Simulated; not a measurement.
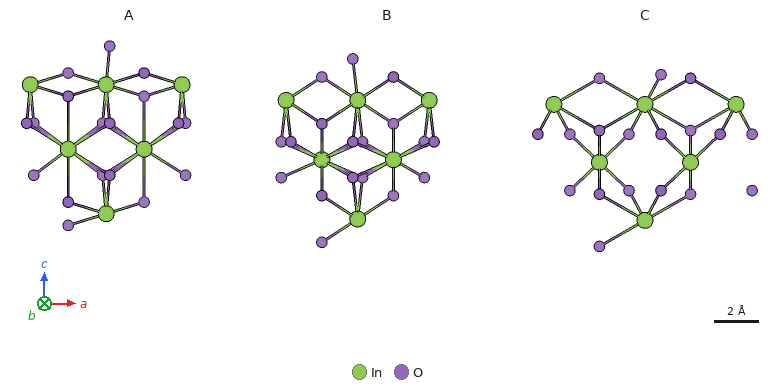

3 geometries from one relaxation of crystalline In₂O₃ (built on the K2P3-69 type type), in shuffled order. Style: ball-and-stick. Shown: the atoms within 5.0 Å of the atom that moves most (axes of the conventional cell (4 times the calculation's cell)), along the b axis. Lengths and directions refer to the drawn axes.

Level of theory: DFT, PBEsol, plane waves, PAW. Set-up: plane-wave cutoff 420 eV; k-point mesh 6 × 6 × 6; occupations fermi dirac; smearing width 0.03 eV; no spin polarisation; cell and atoms relaxed; force threshold 0.01 eV/Å; at most 120 steps.

Q: Order the frames from highest to lowest energy.

A: B, A, C. They are steps 0, 6, 30, at +17.612 eV per cell of the calculation, +4.133 eV per cell of the calculation relative to the last. The largest moves relative to the cell, 1.13 Å, are those of O atoms. Largest moves by element: O 1.13 Å, In 0.06 Å. The drawn cell changes as follows: a 6.575 → 8.372 Å (+27.3 %), b 7.152 → 5.754 Å (−19.6 %), c 10.903 → 10.655 Å (−2.3 %); the volume changes by +0.1 %. Among the contacts that change: O–O 1.646 → 2.834 Å, O–O 1.644 → 2.589 Å, In–O 2.550 → 3.456 Å, In–In 3.902 → 3.011 Å. Among the angles between lasting bonds that change: O–In–O 91.4° → 71.5°, O–In–O 105.8° → 92.0°, O–In–O 132.8° → 144.3°. The space group stays Fmmm (No. 69). After 25 accepted moves (30 points after the start) the energy has fallen by 17.612 eV per cell of the calculation. Largest force component: 3.1 eV/Å at the start, 0.00016 eV/Å at the end. The pressure goes from 27.11 to 0.00 GPa. The line search rejected the trial step at point 25 of the run, counted from 0. The SCF was repeated 4 times at an unchanged geometry on a basis and grid sized afresh for the cell, which shifted the energy by 0.415 eV per cell of the calculation at most.

Run time: the PBEsol relaxation behind this (10 atoms in its input) took 3 min of wall time on 4 threads of Arm Neoverse V1, with a peak memory of 0.68 GiB. The command was `dft run input.yaml --threads 4 --pin off --max-ram 4608MiB --backend cpu --events-out ev --progress --plain --runs-dir out`. The host was shared, so the time is rough. The program was a development build.
